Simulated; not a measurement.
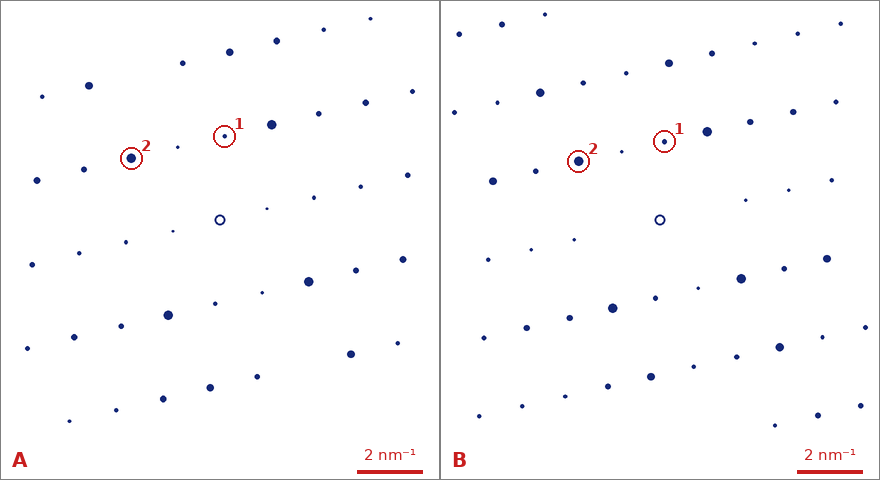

Kinematic electron diffraction patterns (200 kV, B = 0.5 Å², same scale) along [101] of the run's own cell, for the start and the end of one relaxation of Se with DFT, PAW plane waves, pbe. k mesh 4×4×6. The start is a generated model structure, and the relaxation ends in the nearest stationary point of its symmetry, not necessarily the ground state. Spot 1 is -1 0 1 and spot 2 is -1 -2 1 in both.

Start structure:

```yaml
crystal:
  lattice:
    - [3.84966, 6.66782, 0.00000]
    - [-3.84966, 6.66782, 0.00000]
    - [0.00000, 0.00000, 4.67233]
  atoms:
    - { symbol: Se, position: [0.77270, 0.53400, 0.61050] }
    - { symbol: Se, position: [0.69330, 0.77270, 0.27717] }
    - { symbol: Se, position: [0.53400, 0.69330, 0.94383] }
    - { symbol: Se, position: [0.30670, 0.46600, 0.38950] }
    - { symbol: Se, position: [0.46600, 0.22730, 0.72283] }
    - { symbol: Se, position: [0.22730, 0.30670, 0.05617] }
    - { symbol: Se, position: [0.87550, 0.12450, 0.16667] }
    - { symbol: Se, position: [0.00000, 0.87550, 0.83333] }
    - { symbol: Se, position: [0.12450, 0.00000, 0.50000] }
```

Which pattern belongs to the start structure, and which to the relaxed one?

Answer. A is the start: its cell gives d(1) = 3.826 Å, d(2) = 2.971 Å and an angle of 58.6°. B is the relaxed structure, with d(1) = 4.097 Å (+7.1 %), d(2) = 3.209 Å (+8.0 %) and 57.5°.

Name reflections whose intensity changes strongly on relaxation.

Answer. 2 2 -2 comes into sight; 0 4 0 goes from 8.1 to 2.8 % of the strongest spot; 1 -2 -1 goes from 7.7 to 16 % of the strongest spot; 1 4 -1 goes from 27 to 46 % of the strongest spot.

What did the relaxation do to the structure and the energy?

Answer. The volume changed by +27.1 % to 33.86 Å³ an atom; with the mean shift removed, the atoms moved by up to 0.17 Å relative to the cell; the space group stayed P3_221 (No. 154); the free energy fell by 130 meV an atom. Relaxed cell: a = 8.433 Å, b = 8.433 Å, c = 4.948 Å, α = 90.00°, β = 90.00°, γ = 60.00°.

The run behind this (9 atoms in its input) took 5.6 min of wall time on 2 threads of Arm Neoverse V1, with a peak memory of 0.77 GiB. Command: `dft run input.yaml --threads 2 --pin off --max-ram 3584MiB --backend cpu --events-out ev --progress --plain --runs-dir out`. The host was shared, so the time is rough. The program was a development build.
